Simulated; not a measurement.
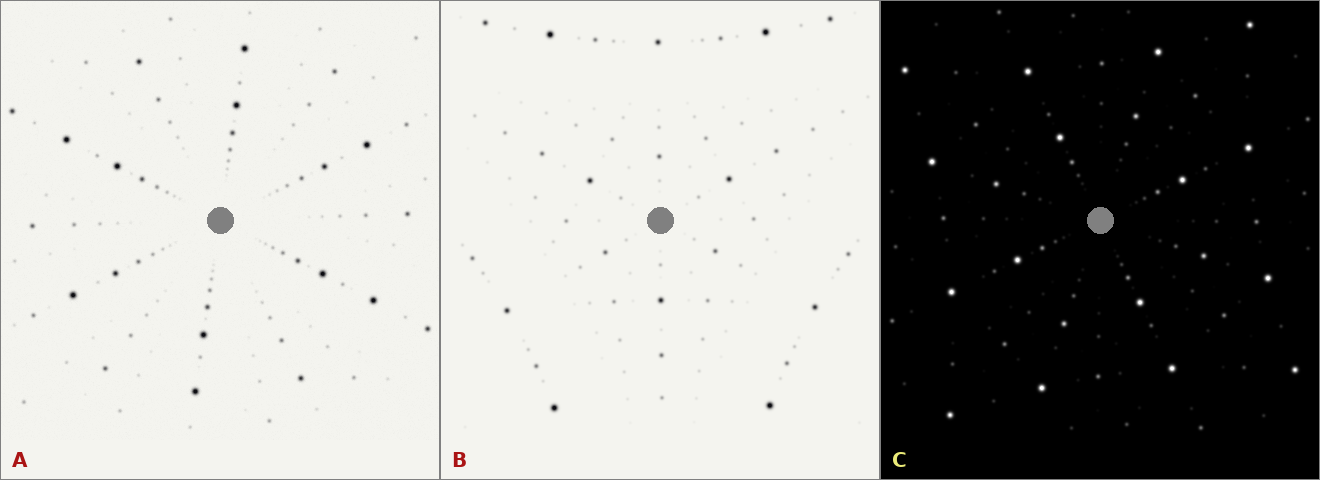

Simulated back-reflection Laue patterns (white X-rays, 0.45 to 2.2 Å, flat plate covering ±45° about the beam, kinematic intensities, seen from the source). Crystal: W, space group Im-3m (No. 229), a = 3.17 Å. Structure: the geometry relaxed with DFT r2SCAN, scalar-relativistic, plane waves, PAW; the starting structure was generated, so it need not be a known form of this composition.

**The directions [001], [110], [111] point towards the source, in some order. Which is which?**

A: [110], symmetry 2mm (a twofold axis with two mirror lines). B: [111], symmetry 3m (a threefold axis with three mirror lines). C: [001], symmetry 4mm (a fourfold axis with mirror lines). The Laue class is m-3m.

The r2SCAN cell relaxation behind this took 47 s on one thread (processor not recorded). The program was a development build.
